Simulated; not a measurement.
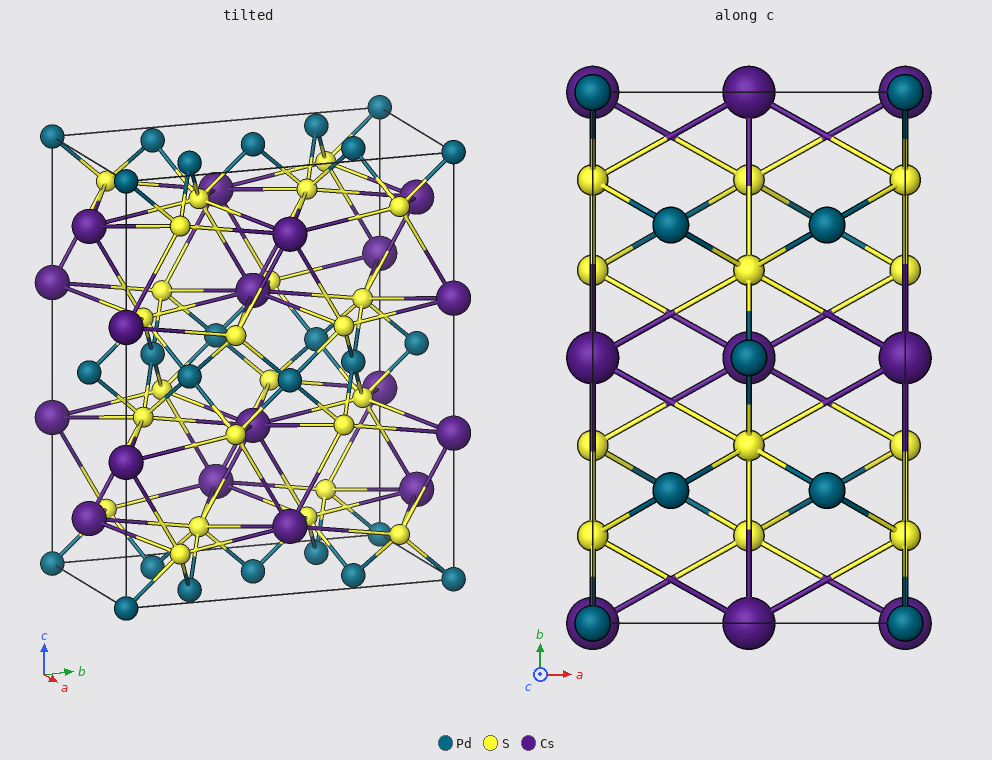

Shown here is a ball-and-stick view of the crystal, taken slightly off an axis and along the c axis. Atoms at the boundary of the conventional unit cell (the box) are drawn once for each face, edge or corner they touch. Cell: a = 6.46 Å, b = 10.98 Å, c = 13.75 Å, α = 90.00°, β = 90.00°, γ = 90.00°.

Note that this is a generated cell, made by putting these elements into a known structure type (the compound may or may not exist in this form), and that it hasn't been relaxed. The program was used for an electronic-structure calculation on it.

Question: Caption:

Answer: Chemical formula Cs2Pd3S4. The symmetry is that of Fmmm (No. 69), on a face-centred orthorhombic lattice. There are 36 atoms in the cell: 8 Cs, 12 Pd, 16 S. Pd bonds to four S in a distorted square planar arrangement at about 2.4 Å. Every S atom has four Cs and three Pd (about 3.6 to 3.7 Å to Cs, 2.4 Å to Pd) as neighbours. Cs bonds to eight S at about 3.6 to 3.7 Å. With all bonds counted the structure is a three-dimensional framework. Leaving out the bonds to Cs, what remains is Pd3S4 layers parallel to (001).

Method used: DFT, PAW plane waves, PBEsol. It ran with a 420 eV plane-wave basis, k-points about 0.24 Å⁻¹ apart, Fermi-Dirac smearing of 0.019 eV, no spin polarisation.

Question: Is the electronic structure metallic or gapped?

Answer: A semiconductor at this level, with a gap of 1.09 eV on the k-mesh.

Question: How charged are the atoms, by the Bader scheme?

Answer: Cs +0.79 e; Pd +0.20 e; S -0.55 e.

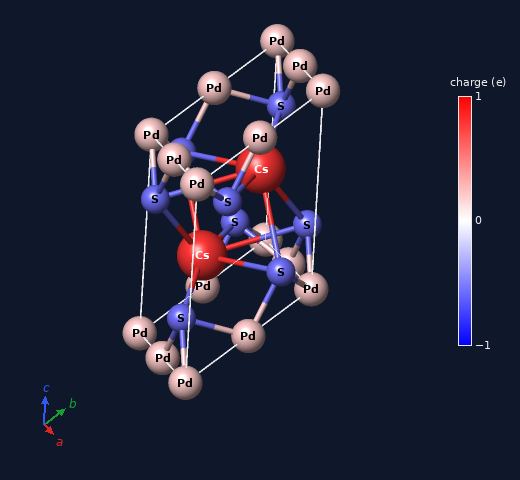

The atoms coloured by those charges. The run's cell of 9 atoms is drawn, so axes and origin can differ from the first picture.

Question: Can this geometry be taken as optimised?

Answer: No. The largest force is 1.66 eV/Å, on S. The pressure is -5.7 GPa, so the cell would contract.

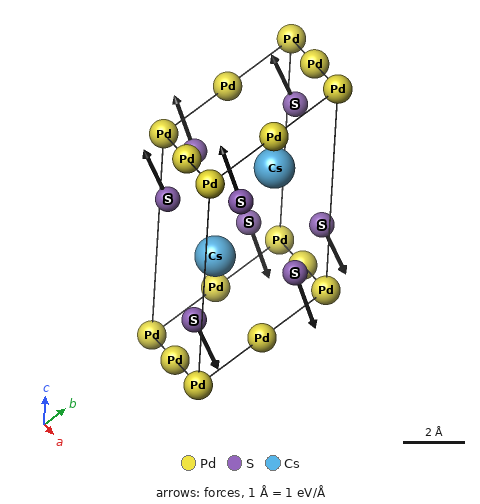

The forces as arrows. The run's cell of 9 atoms is drawn, so axes and origin can differ from the first picture.

Timing: the run behind this (9 atoms in its input) took 2.6 min (wall time) on one thread (processor not recorded). The program was a development build.
